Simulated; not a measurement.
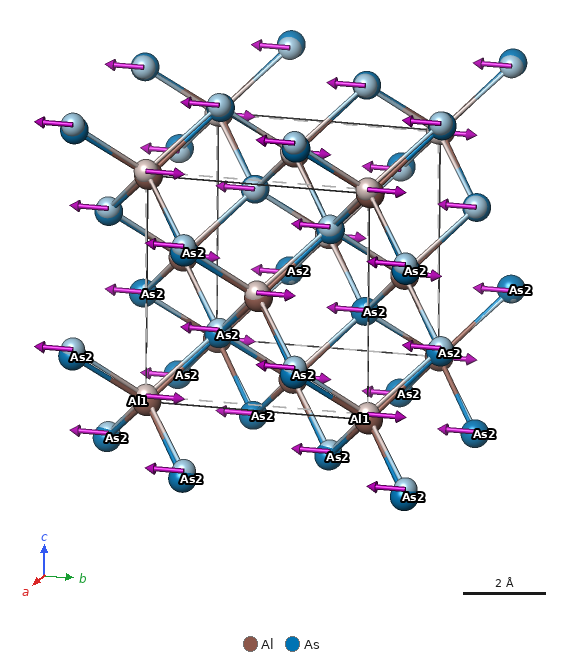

Solid AlAs (built on the zincblende type) at its r2SCAN-relaxed geometry, drawn pale, and a changed version of it, drawn solid. The purple arrows show how the atoms are displaced (without the part that the change of the cell carries along), magnified 50 times. A ball-and-stick model of the conventional cell (4 times the calculation's cell), seen slightly off an axis. Lengths and directions refer to the drawn axes.

Method: DFT, PBE, plane waves, PAW. (plane-wave cutoff 420 eV; k-point mesh 8 × 8 × 8; occupations fermi dirac; smearing width 0.02 eV; no spin polarisation)

What was done to the structure, and with what result?

Answer. The cell is strained by +2.5 % along [1 0 −1], −2.5 % along [1 0 1], none along the third axis (volume −0.1 %). The atoms were relaxed with r2SCAN under that strain, and this is a single point on that geometry. Among the bonded contacts that change: Al–As 2.459 → 2.442 to 2.477 Å. The space group (tolerance 0.01 Å) goes from F-43m (No. 216) to Imm2 (No. 44). The energy rises by 9.6 meV per atom. The pressure goes from 1.9 to 1.9 GPa. The principal stresses (compression positive) are 4.7 GPa along [1 0 1], 1.9 GPa along b, −0.7 GPa along [1 0 −1]. The largest forces, 0.027 eV/Å, act on Al1 and As2. The band gap goes from 1.46 to 1.12 eV.

Of two timed runs behind this (PBE single point; inputs of 2 atoms), the shorter took 6 s of wall time and the longer 6.7 s, on 2 threads (processor not recorded). Launch command: `dft run input.yaml --threads 2 --pin off --max-ram 2211MiB --backend cpu --events-out ev --progress --plain --runs-dir out`. The program was a development build.
